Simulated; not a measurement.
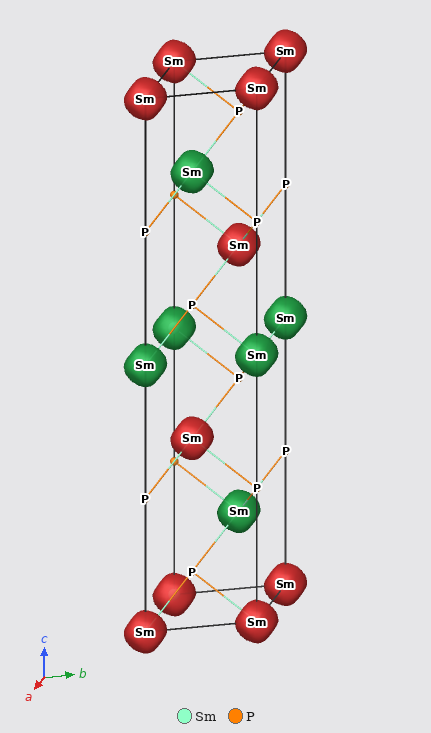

*SmP. Isosurfaces of the spin density (up minus down) at +0.6 (green) and −0.6 e/Å³ (red), seen slightly off an axis. Sticks mark near contacts.*

Space group Fm-3m; started from the rocksalt prototype; computed pressure about 2 GPa in this cell; the SCF solution may not be the lowest one; Hubbard U of 6 eV on Sm f only; spin-polarised.

Computed with DFT PBE+U, scalar-relativistic, plane waves, PAW.

In a PAW calculation such maps are meaningful between the atoms, not at the nuclei.

**Describe the spin distribution.**

The largest spin moments sit on Sm: +5.1 μB (×3) and −5.1 μB (×3) in one cell of 12 atoms: antiferromagnetic in this solution, which needn't be the ground state, with some nearest magnetic neighbours parallel and some opposed. The cell of the calculation (4 atoms) carries 0.0 μB of net spin moment.

Run time: the PBE+U single point behind this (4 atoms in its input) took 55 s (wall time) on 4 threads of Arm Neoverse V2, with a peak memory of 0.88 GiB. The host was shared, and the program was a development build.
